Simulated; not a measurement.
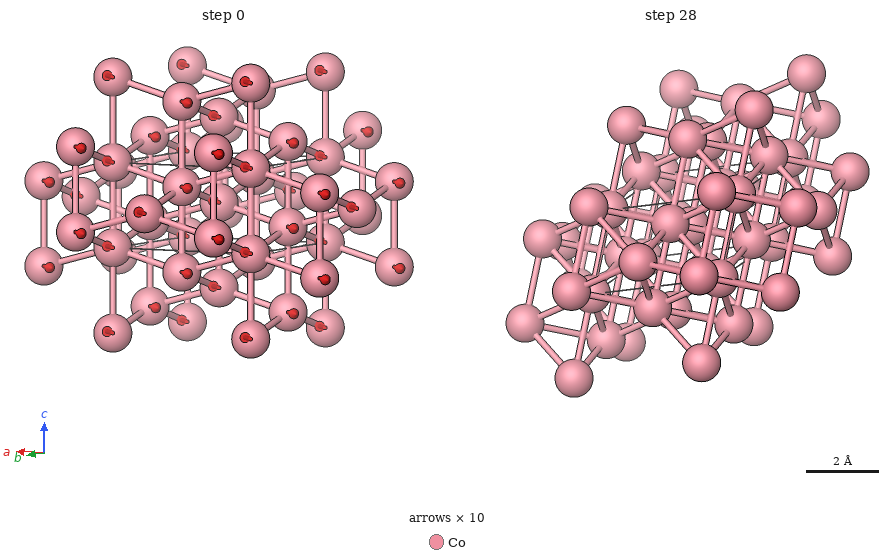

The structure of solid Co (a generated structure, set up in I4_1/amd) before (left) and after (right) a relaxation, at one scale. The red arrows give the displacements (the part carried along by the change of the cell is left out), 10 times their true length.

Style: ball-and-stick. Shown: the conventional cell (2 times the calculation's cell), from a free direction. Lengths and directions refer to the drawn axes.

Phase: beta-Sn type.

Computed with DFT, PBE, plane waves (420 eV) with PAW, scalar-relativistic.

Input file:
```yaml
crystal:
  lattice:
    - [-2.1999784191, 2.1999784191, 1.2011882168]
    - [2.1999784191, -2.1999784191, 1.2011882168]
    - [2.1999784191, 2.1999784191, -1.2011882168]
  atoms:
    - { symbol: Co, position: [0.0, 0.0, 0.0] }
    - { symbol: Co, position: [0.75, 0.25, 0.5] }
hamiltonian:
  xc: pbe
  pseudopotentials:
    kind: paw
    paw:
      Co: "pseudopotentials/Co.paw"
basis:
  ecutwfc: 420
  fft_grid_basis: typed
kpoints:
  mp_grid: { grid: [15, 15, 10], shift: [0, 0, 0] }
magnetization:
  spin_polarized: false
scf:
  occupations: { method: fermi_dirac, width: 0.1 }
relax:
  max_steps: 60
  f_tol: 0.01
  cell: {}
output:
  write_density: true
  write_potential: true
  elf: true
  volumetric_format: npy
```

Launched with:
```bash
dft run input.yaml --threads 1 --pin off --max-ram 3584MiB --backend cpu --events-out ev --progress --plain --runs-dir out
```

**What changed between the two?**

Over 24 accepted moves (28 points after the start) the energy falls by 0.654 eV per cell of the calculation. Pressure: −4.64 GPa at the start and 0.01 GPa at the end. The line search rejected the trial step at point 17 of the run, counted from 0. At 3 points the geometry stayed and the basis and grid were re-selected for the new cell (energy shift of 77.1 meV per cell of the calculation at most each time). The largest moves relative to the cell, 0.083 Å, are those of Co1 and Co2. Co2 goes along [−1 1 0]. Cell: a = b 4.400 → 4.591 Å (+4.3 %), c 2.402 → 2.417 Å (+0.6 %), α 90.0° → 105.3°, β 90.0° → 105.3°, γ 90.0° → 107.4°. Volume −6.4 %. Some distances before and after: Co1–Co1 3.335 → 2.434 Å, Co1–Co2 2.844 → 2.403 Å, Co1–Co2 (another image) 2.280 → 2.403 Å, Co1–Co2 (another image) 2.280 → 2.355 Å. New near contacts form: Co1–Co1 (3.34 → 2.43 Å), Co2–Co2 (3.34 → 2.43 Å). Among the angles between lasting bonds that change: Co2–Co1–Co2 94.0° → 62.2°, Co2–Co1–Co2 94.0° → 109.8°, Co1–Co1–Co2 105.3° → 90.0°. The space group (tolerance 0.01 Å) goes from I4_1/amd (No. 141) to Cmcm (No. 63). Cost: 14 min on 1 thread of Intel(R) Xeon(R) Platinum 8259CL CPU @ 2.50GHz (Skylake/Cascade Lake) (shared host), peak memory 0.74 GiB.
